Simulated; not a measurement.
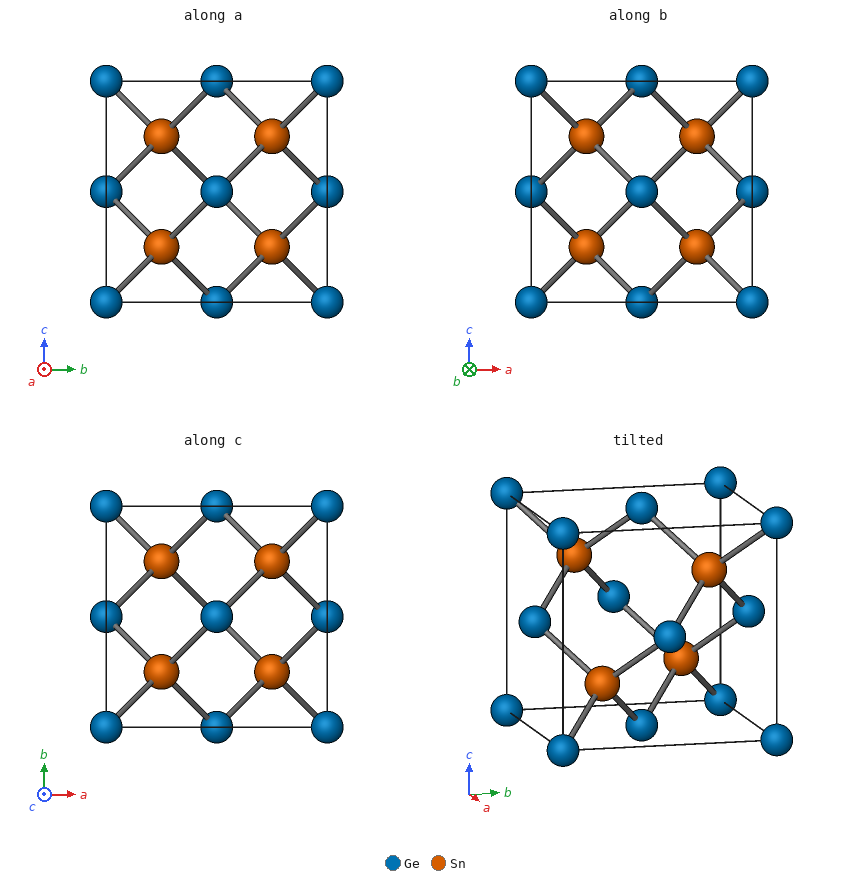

Shown here is a ball-and-stick view of the crystal, taken along the a axis, along the b axis, along the c axis and slightly off an axis. The parallelepiped is the conventional unit cell.

Lattice parameters: a = 6.1176 Å, b = 6.1176 Å, c = 6.1176 Å, α = 90.000°, β = 90.000°, γ = 90.000°.

> Reconstruct the structure as a CIF in P1 with every atom of the cell.

```cif
data_structure
_symmetry_space_group_name_H-M 'P 1'
_symmetry_Int_Tables_number 1
_cell_length_a 6.1176
_cell_length_b 6.1176
_cell_length_c 6.1176
_cell_angle_alpha 90.000
_cell_angle_beta 90.000
_cell_angle_gamma 90.000
_cell_volume 228.95
loop_
_atom_site_label
_atom_site_type_symbol
_atom_site_fract_x
_atom_site_fract_y
_atom_site_fract_z
_atom_site_occupancy
Ge1 Ge 0.0000 0.0000 0.0000 1
Sn1 Sn 0.2500 0.2500 0.7500 1
Ge2 Ge 0.0000 0.5000 0.5000 1
Sn2 Sn 0.2500 0.7500 0.2500 1
Ge3 Ge 0.5000 0.0000 0.5000 1
Sn3 Sn 0.7500 0.2500 0.2500 1
Ge4 Ge 0.5000 0.5000 0.0000 1
Sn4 Sn 0.7500 0.7500 0.7500 1
```

Origin of the cell: a structure type filled with these elements by a generator (whether the compound takes this form wasn't checked). Earlier steps of the study may have refined or changed the cell and positions. It went into a calculation with the program.

The PBEsol single point behind this (2 atoms in its input) took 3.1 s on one thread (processor not recorded). The command was `dft run input.yaml --threads 1 --pin off --max-ram 1228MiB --backend cpu --events-out ev --progress --plain --runs-dir out`. The program was a development build.
